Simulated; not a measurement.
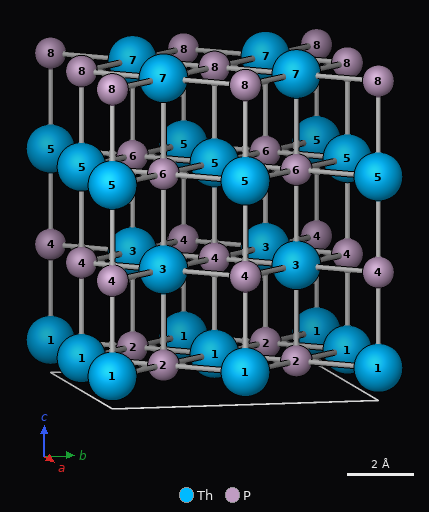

Starting structure of a slab of composition ThP (cut from the Fm-3m phase). The picture is a ball-and-stick view of the 2 × 2 repeat of the cell, outlined in the plane, without the vacuum, seen slightly off an axis.

The slab is the (1 0 0) face of ThP.

All numbers below come from an electronic-structure code, DFT r2SCAN, scalar-relativistic, plane waves, PAW.

Input file:
```yaml
crystal:
  lattice:
    - [4.1494410547, 0.0, 0.0]
    - [0.0, 4.1494410547, 0.0]
    - [0.0, 0.0, 23.8022937237]
  atoms:
    - { symbol: Th, position: [0.0, 0.0, 0.3150956831] }
    - { symbol: P, position: [0.5, 0.5, 0.3150956831] }
    - { symbol: Th, position: [0.5, 0.5, 0.4383652277] }
    - { symbol: P, position: [0.0, 0.0, 0.4383652277] }
    - { symbol: Th, position: [0.0, 0.0, 0.5616347723] }
    - { symbol: P, position: [0.5, 0.5, 0.5616347723] }
    - { symbol: Th, position: [0.5, 0.5, 0.6849043169] }
    - { symbol: P, position: [0.0, 0.0, 0.6849043169] }
basis:
  ecutwfc: 500
kpoints:
  mp_grid: { grid: [8, 8, 1] }
hamiltonian:
  xc: r2scan
scf:
  occupations: { method: gaussian, width: 0.1 }
output:
  forces: true
  eigenvalues: true
relax:
  adjacent_minimum: "off"
  f_tol: 0.02
  max_steps: 60
efield:
  axis: 3
  dipole_correction: true
  ramp_width: 0.04
```

Command:
```bash
dft run input.yaml --threads 2 --pin off --max-ram 5632MiB --backend cpu --events-out ev --progress --plain --runs-dir out
```

> Where does the relaxation end?

The largest moves relative to the layer's centre, 0.15 Å, are those of Th1 and Th7. Th1 goes along the normal (+c). Largest moves by element: Th 0.15 Å, P 0.07 Å. The lattice vectors keep their values. Near-neighbour distances that change, for instance: P6–Th7 2.934 → 2.788 Å, P2–Th3 2.934 → 3.029 Å, P4–Th5 2.934 → 2.911 Å, Th1–P2 2.934 → 2.942 Å. Among the angles between lasting bonds that change: Th1–P2–Th1 180.0° → 171.4°, P2–Th1–P2 180.0° → 171.4°, Th1–P2–Th3 90.0° → 85.7°. After 3 geometry steps the energy has fallen by 0.272 eV per cell of the calculation. The largest force component goes from 1.4 to 0.011 eV/Å. The run took 2.5 min on 2 threads of Arm Neoverse V2 (shared host), peak memory 1.3 GiB.

The structure at the end:

```
CELL_PARAMETERS angstrom
4.14944 0.00000 0.00000
0.00000 4.14944 0.00000
0.00000 0.00000 23.80229
ATOMIC_POSITIONS crystal
Th 0.00000 0.00000 0.32128
P 0.50000 0.50000 0.31201
Th 0.50000 0.50000 0.43925
P 0.00000 0.00000 0.43843
Th 0.00000 0.00000 0.56075
P 0.50000 0.50000 0.56157
Th 0.50000 0.50000 0.67872
P 0.00000 0.00000 0.68799
```

The end point in the same view:

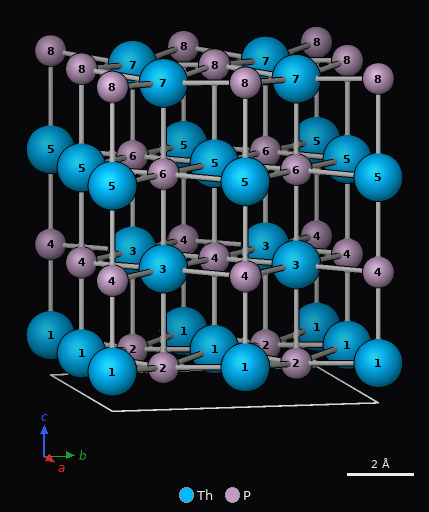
